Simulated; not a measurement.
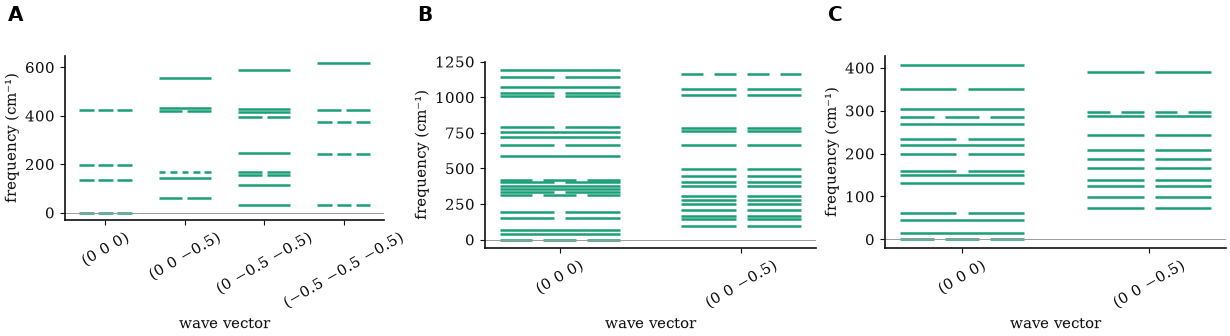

Each panel shows the phonon frequencies at several wave vectors (in fractions of the reciprocal vectors of the given cell) for one of these solids: LiCl, P4_12_12 (No. 92), 20.8 Å³/atom; ScF₃, Pm-3m (No. 221), 16.8 Å³/atom; SiO₂, P4_122 (No. 91), 14.8 Å³/atom.

Computed with an electronic-structure code: harmonic phonon frequencies at the irreducible points of a q mesh with atoms at rest in the given cell, q in fractions of the reciprocal cell vectors, no long-range term at q = 0, imaginary frequencies are negative, the first points where there are many; plane waves with PAW datasets. Level: PBE, no spin polarisation.

Which panel belongs to which solid?

A is ScF₃ (modes from 0.0 to 616.1 cm⁻¹); B is SiO₂ (modes from 0.0 to 1191.0 cm⁻¹); C is LiCl (modes from 0.0 to 407.4 cm⁻¹).

For LiCl, limits of the calculation: vibrations at or below zero.

For SiO₂, limits of the calculation: vibrations at or below zero.

Timing: 3 timed runs behind this (PBE phonon) took 3.6 to 16 min of wall time each, on one thread of Arm Neoverse V1 or Arm Neoverse V2. The hosts were shared, so the times are rough. The program was a development build.
